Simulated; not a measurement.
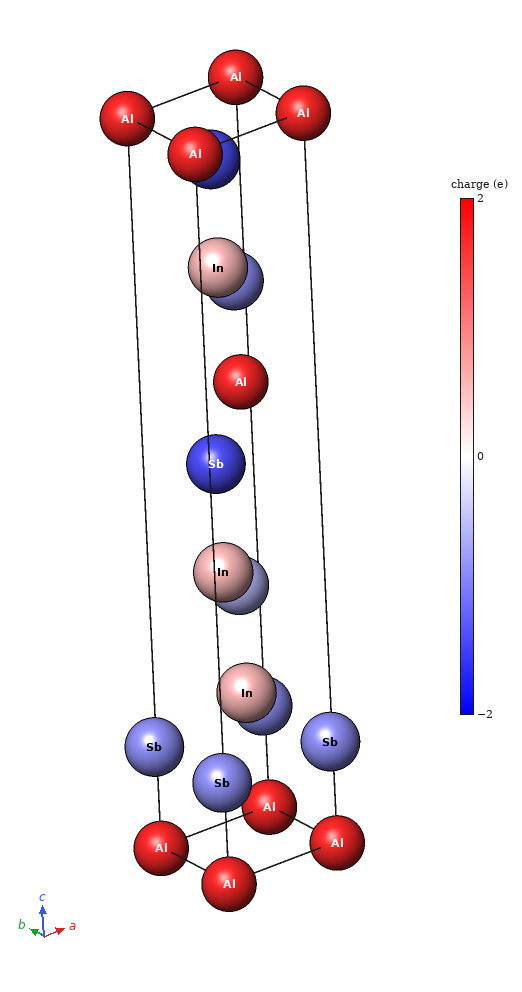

Spheres-only representation of a periodic structure, projected slightly off an axis. The wireframe shows the cell (the run's own, in a reduced setting). The atoms of this Al₂In₃Sb₅ cell are coloured by their Bader charge.

Method used: unnamed code, DFT r2SCAN, scalar-relativistic, plane waves, PAW. It ran with plane waves up to 500 eV, k-points about 0.13 Å⁻¹ apart, Gaussian smearing of 0.1 eV, no spin polarisation.

Q: What charges do the elements carry?

A: Most positive: Al; most negative: Sb. Charges: about Al +1.7 e; In +0.5 e; Sb -1.4 to -0.5 e.

The structure comes from a structure type filled with these elements by a generator (whether the compound takes this form wasn't checked). Earlier steps of the study, as a rule a relaxation of our own, may have changed the cell and positions, so they can lie some per cent off the listed ones. It was run through an electronic-structure code as a DFT input.

Run time: the r2SCAN single point behind this (10 atoms in its input) took 17 min of wall time on 4 threads of Intel Xeon Platinum 8488C (Sapphire Rapids), with a peak memory of 7.7 GiB. The host was shared, so the time is rough. The program was a development build.
